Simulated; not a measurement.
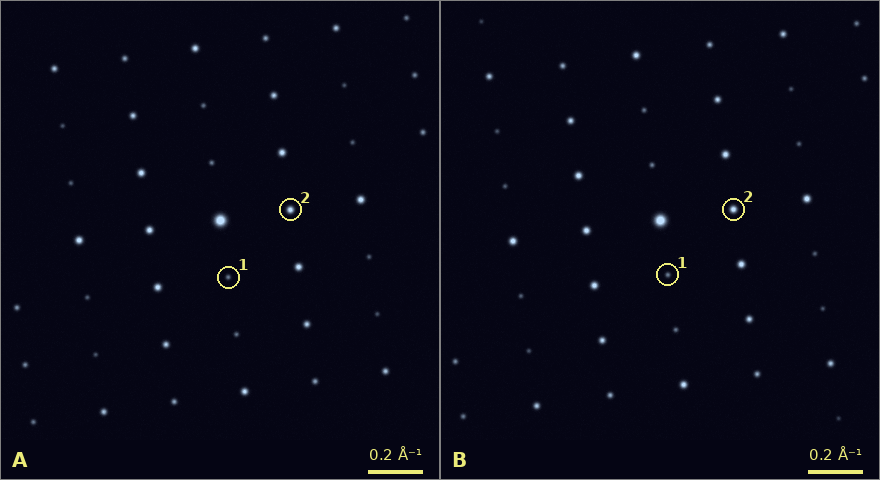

Kinematic electron diffraction patterns (200 kV, B = 0.5 Å², same scale) along [110] of the run's own cell, for the start and the end of one relaxation of TiI2 with DFT PBE, scalar-relativistic, plane waves, PAW. k mesh 12×12×12. The start is a generated model structure, and the relaxation ends in the nearest stationary point of its symmetry, not necessarily the ground state. Spot 1 is -1 1 0 and spot 2 is 0 0 1 in both.

Start structure:

```yaml
crystal:
  lattice:
    - [5.37670, 0.00000, 0.00000]
    - [-2.68835, 4.65636, 0.00000]
    - [0.00000, 0.00000, 3.78178]
  atoms:
    - { symbol: Ti, position: [0.00000, 0.00000, 0.00000] }
    - { symbol: I, position: [0.33333, 0.66667, 0.50000] }
    - { symbol: I, position: [0.66667, 0.33333, 0.50000] }
```

### Which pattern belongs to the start structure, and which to the relaxed one?

A is the start: its cell gives d(1) = 4.656 Å, d(2) = 3.782 Å and an angle of 90.0°. B is the relaxed structure, with d(1) = 4.851 Å (+4.2 %), d(2) = 3.624 Å (-4.2 %) and 90.0°.

### What did the relaxation do to the structure and the energy?

The volume changed by +4.0 % to 32.83 Å³ an atom; the fractional coordinates hardly changed; the space group stayed P6/mmm (No. 191); the free energy fell by 55 meV an atom. Relaxed cell: a = 5.602 Å, b = 5.602 Å, c = 3.624 Å, α = 90.00°, β = 90.00°, γ = 120.00°.

Time and hardware: the PBE cell relaxation behind this (3 atoms in its input) needed 4.9 min of wall time on one thread of Arm Neoverse V1, with a peak memory of 0.79 GiB. The command was `dft run input.yaml --threads 1 --pin off --max-ram 2560MiB --backend cpu --events-out ev --progress --plain --runs-dir out`. The host was shared, so the time is rough. The program was a development build.
